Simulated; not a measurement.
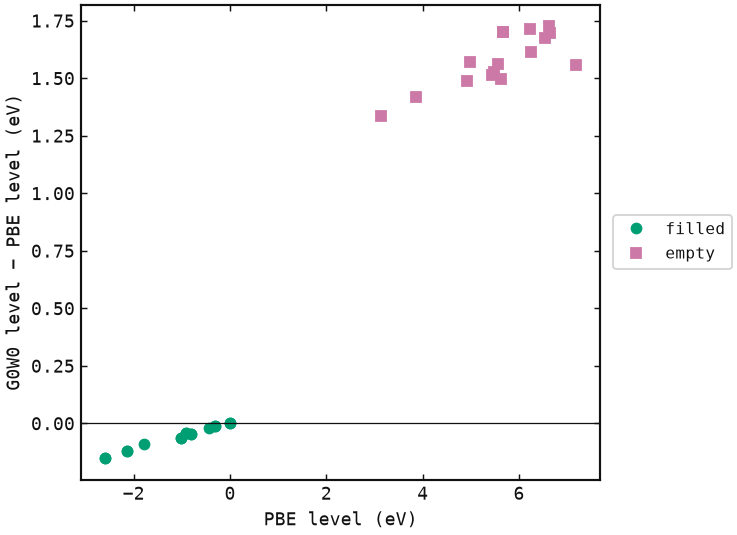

Change of each level from PBE to G0W0 against its PBE energy, both sets counted from their own valence top.

System: zincblende BeS, space group F-43m (No. 216), 2 atoms in the primitive cell, relaxed with r2SCAN; cubic a = 4.869 Å. Starting point: PBE, norm-conserving set, no spin polarisation, no spin-orbit coupling, 6×6×6 k mesh, 1800 eV cutoff, fixed occupations. Many-body step: G0W0 with empty bands 158, screening cutoff 180 eV and frequency treatment contour deformation.

What does G0W0 do to the gap?

Answer. Over the k points that were corrected, the smallest gap goes from 3.14 eV in PBE (Γ to X) to 4.48 eV in G0W0 (Γ to X), a change of +1.34 eV (+43 %).

What are the quasiparticle weights at the band edges?

Answer. The quasiparticle weight (renormalisation factor) lies between 0.77 and 0.82 for the top filled and first empty levels.

Is the valence band stretched or squeezed?

Answer. Down to 2.6 eV under the top, the filled levels drop by about 0.06 eV more for each eV of depth, so the valence band is stretched by about 6 %.

```
k point  PBE direct gap (eV)  G0W0 direct gap (eV)
      Γ                 5.67                  7.36
      X                 5.74                  7.23
      L                 6.45                  8.03
```

Bands, cutoffs and mesh are finite, so these values aren't at the basis limit.

Timing: the run behind this (2 atoms in its input) took 63 s on one NVIDIA H100 GPU, with 2 threads of AMD EPYC 7R13 (Zen 3). The host was shared, and the program was a development build.
